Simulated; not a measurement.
The compound is Ba2NF (space group Cmcm, No. 63), taken as the end point of a relaxation with the program, DFT, PBEsol, plane waves, PAW.

```cif
data_structure
_symmetry_space_group_name_H-M 'Cmcm'
_symmetry_Int_Tables_number 63
_cell_length_a 7.1437
_cell_length_b 7.8360
_cell_length_c 7.0094
_cell_angle_alpha 90.000
_cell_angle_beta 90.000
_cell_angle_gamma 90.000
_cell_volume 392.37
loop_
_atom_site_label
_atom_site_type_symbol
_atom_site_symmetry_multiplicity
_atom_site_Wyckoff_symbol
_atom_site_fract_x
_atom_site_fract_y
_atom_site_fract_z
_atom_site_occupancy
Ba1 Ba 8 g 0.72906 0.88652 0.25000 1
N1 N 4 b 0.50000 0.00000 0.50000 1
F1 F 4 c 0.50000 0.38913 0.75000 1
```

Bonds are taken as Ba–F below 3 Å and Ba–N below 2.9 Å. The graph is simplified in the usual way: terminal and isolated atoms are pruned, two-connected atoms become edges.

What net does this leave?

The result is a trinodal (4,4,4)-connected, three-periodic net: N is a 4-connected node; Ba is a 4-connected node; F is a 4-connected node, in the ratio 1:2:1. It is a single net, without interpenetration.

```tsv
node	links	point symbol	coordination sequence
N	4	4²·8⁴	4 8 20 40 64 90 124 160 204 250
Ba	4	4³·8³	4 10 22 40 64 92 124 162 204 252
F	4	4·8⁵	4 10 24 40 64 92 124 160 204 252
```

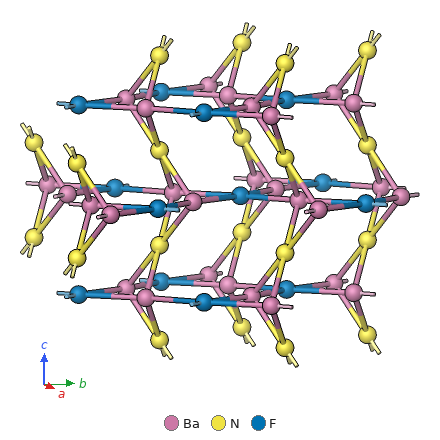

Nodes are coloured by topological kind. Edges to nodes outside the piece are drawn as stubs.

Run time: the PBEsol relaxation behind this (8 atoms in its input) needed 84 s of wall time on 2 threads of AMD EPYC 7R13 (Zen 3), with a peak memory of 0.65 GiB. Command: `dft run input.yaml --threads 2 --pin off --max-ram 18432MiB --backend cpu --events-out ev --progress --plain --runs-dir out`. The host was shared with other jobs. The program was a development build.
